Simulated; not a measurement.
System: zincblende AlN, space group F-43m (No. 216), 2 atoms in the primitive cell, relaxed with r2SCAN; unstrained, cubic a = 4.370 Å. The cell is strained along z with the other two lengths held; symmetry fixes the atoms. Points keep the names of the unstrained cell; those that the strain makes unlike carry their directions on the cubic axes x, y, z. Method: r2SCAN, built-in PAW set, no spin polarisation, no spin-orbit coupling, 10×10×10 k mesh, 500 eV cutoff.

At 0 % the lowest conduction levels at the points plotted lie 3.94 eV (X [001]), 3.94 eV (X [100]/[010]) and 4.84 eV (Γ) above the valence top at Γ.

**How does each level move from −4.88 % to +1.5 %?**

X [001] rises by 0.24 eV, X [100]/[010] falls by 0.06 eV and Γ falls by 0.49 eV. Unstrained, the X points are equivalent. At −4.88 % the lowest conduction level is 3.71 eV at X [001] and 3.94 eV at X [100]/[010] above the valence top, a splitting of 0.24 eV, or 49 meV for each 1 % of strain on average.

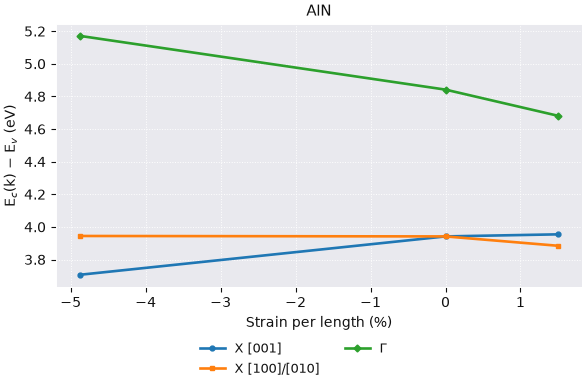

Lowest conduction level at each named k point, counted from the valence-band top at Γ.

| strain | X [001] (eV) | X [100]/[010] (eV) | Γ (eV) |
| --- | --- | --- | --- |
| −4.88 % | 3.71 | 3.94 | 5.17 |
| 0 % | 3.94 | 3.94 | 4.84 |
| +1.5 % | 3.95 | 3.88 | 4.68 |

The strain splits the threefold valence top at Γ, and levels count from its highest part. The PAW data sets were made with another functional. LDA, GGA and most meta-GGA functionals understate gaps. The usual form of AlN is wurtzite.

Cost: 3 timed runs behind this (r2SCAN single point; inputs of 2 atoms) took 1.6 to 2.5 s of wall time each, on 2 to 4 threads (processor not recorded). Launch command of the longest: `dft run input.yaml --threads 2 --pin off --max-ram 2211MiB --backend cpu --events-out ev --progress --plain --runs-dir out`. The program was a development build.
